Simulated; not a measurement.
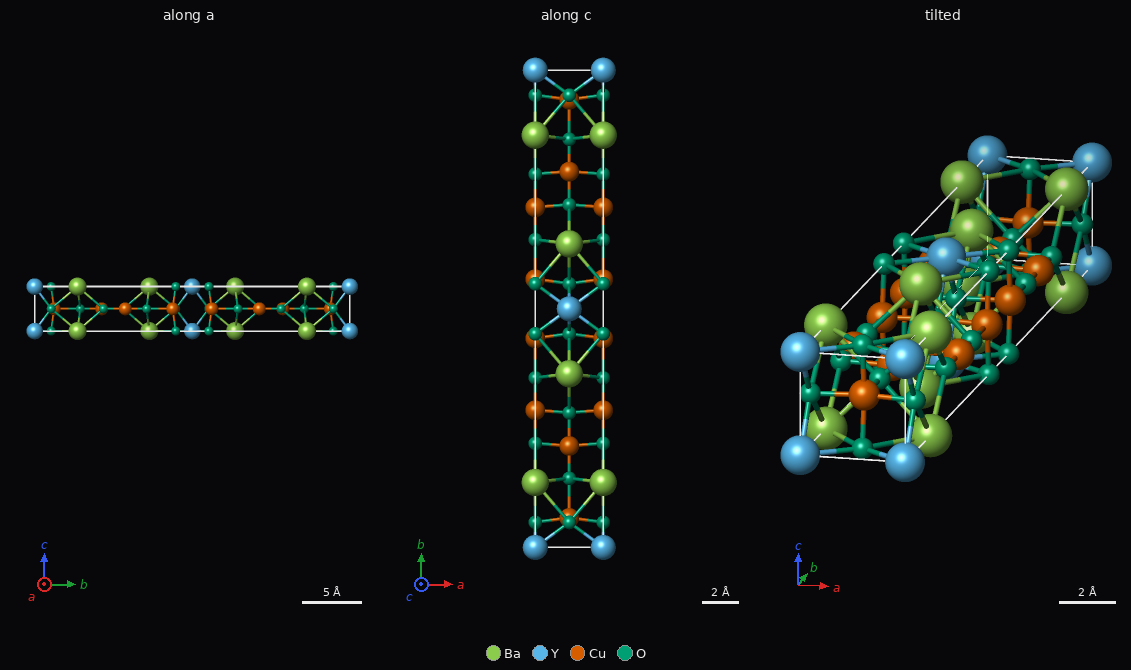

An orthographic ball-and-stick view of the structure, along the a axis, along the c axis and slightly off an axis. Lines trace the edges of the conventional unit cell.

Edges and angles: a = 3.87 Å, b = 27.15 Å, c = 3.83 Å, α = 90.00°, β = 90.00°, γ = 90.00°.

The composition is Ba₂YCu₄O₈.

**What lattice type does the structure have?**

Base-centred orthorhombic.

**Describe the bonded network.**

The bonds build a three-dimensional framework.

The initial geometry was a measured structure from the Crystallography Open Database. Earlier steps of the study may have refined or changed the cell and positions. An electronic-structure calculation with the program was run on it.

Timing: the run behind this (15 atoms in its input) took 1.9 min of wall time on 4 threads of AMD EPYC 9R45 (Zen 5), with a peak memory of 4.5 GiB. The host was shared, so the time is rough. The program was a development build.
